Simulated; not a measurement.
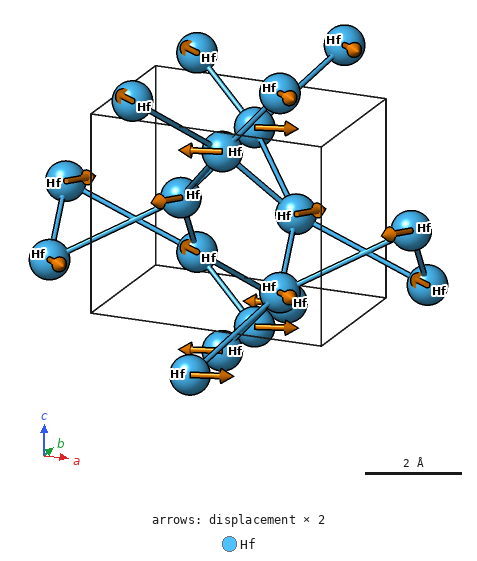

This is a relaxation of crystalline Hf (built on the random type) (coarse preliminary run). The starting structure is drawn; orange arrows show the displacements (the part carried along by the change of the cell is left out), 2 times their true length.

The picture is a ball-and-stick view of the cell of the calculation, seen slightly off an axis.

Case: random cell with space group P6_422 (No. 181).

Computed with DFT PBE, scalar-relativistic, plane waves, PAW. Set-up: plane-wave cutoff 420 eV; k-point mesh 3 × 3 × 4; occupations gaussian; smearing width 0.1 eV; no spin polarisation; cell and atoms relaxed; force threshold 0.04 eV/Å; at most 70 steps.

**Describe the change and its energy.**

The energy falls by 2490 meV per atom in 9 accepted moves (11 points after the start). The largest force component goes from 11 to 0.00021 eV/Å. Pressure: 28.70 GPa at the start and 0.01 GPa at the end. The SCF was repeated twice at an unchanged geometry on a basis and grid sized afresh for the cell, which shifted the energy by 2.4 meV per atom at most. The largest moves relative to the cell, 0.48 Å, are those of Hf atoms. The drawn cell changes as follows: a = b 6.519 → 7.379 Å (+13.2 %), c 4.241 → 3.159 Å (−25.5 %); the volume changes by −4.5 %. Among the contacts that change: Hf–Hf 4.241 → 3.159 Å, Hf–Hf 2.157 → 2.880 Å, Hf–Hf 3.995 → 3.435 Å, Hf–Hf 3.259 → 3.814 Å. Bond angles that change, for instance: Hf–Hf–Hf 98.3° → 72.6°, Hf–Hf–Hf 72.9° → 82.4°, Hf–Hf–Hf 126.9° → 124.4°. The space group stays P6_422 (No. 181). The run took about 3 core-minutes on a shared host.

Limits of the set-up: the k-point mesh may be coarse for a cell with partly filled bands.
